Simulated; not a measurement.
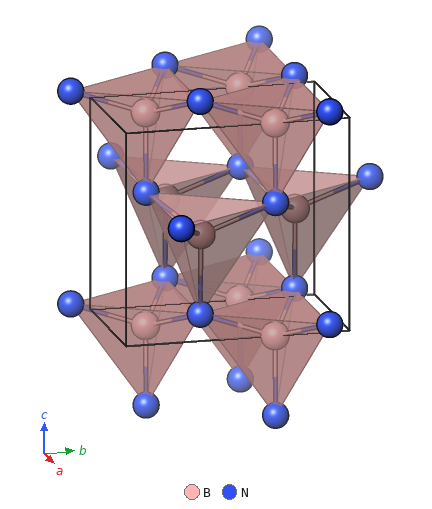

Polyhedral drawing of the structure, looking slightly off an axis. Atoms at the boundary of the conventional unit cell (the box) are drawn once for each face, edge or corner they touch. A few atoms beyond the faces are included.

BN, space group Cmc2_1 (No. 36), a = 2.661 Å, b = 4.406 Å, c = 4.208 Å, α = 90.00°, β = 90.00°, γ = 90.00°. The initial geometry was a structure type filled with these elements by a generator (whether the compound takes this form wasn't checked). The cell was then strained or its atoms displaced on purpose. It went into a calculation with the program.

This one geometry was computed with an electronic-structure code (DFT, plane waves, PAW) at three levels of theory: PBE, HSE06 and r2SCAN. It was relaxed with r2SCAN and then strained.

### Which level gives the highest pressure at this volume, and what does that say about its equilibrium volume?

Highest: PBE (-10.8 GPa), which points to the largest equilibrium volume. Lowest, with the smallest volume: HSE06 (-19.8 GPa). Levels within 0.5 GPa of each other can't be told apart.

### How does the band gap change with the level of theory?

PBE: a gap of 5.22 eV, indirect; r2SCAN: a gap of 5.76 eV, indirect; HSE06: a gap of 6.54 eV, indirect.

### Collect the results in a table.

| level | cutoff (eV) | k-mesh of the run's cell | gap (eV) | pressure (GPa) |
| --- | --- | --- | --- | --- |
| PBE | 420 | 12×12×6 | 5.22 | -10.8 |
| HSE06 | 420 | 9×9×4 | 6.54 | -19.8 |
| r2SCAN | 500 | 12×12×6 | 5.76 | -15.5 |

Gaps are taken on the k-mesh or band path of each run.

Wall times with 4 atoms in the input: PBE single point, 2.2 s; r2SCAN single point, 4.7 s; HSE06 single point, 35 s. They ran on 4 threads (processor not recorded). The times give a sense of scale, and aren't a controlled comparison. The program was a development build.
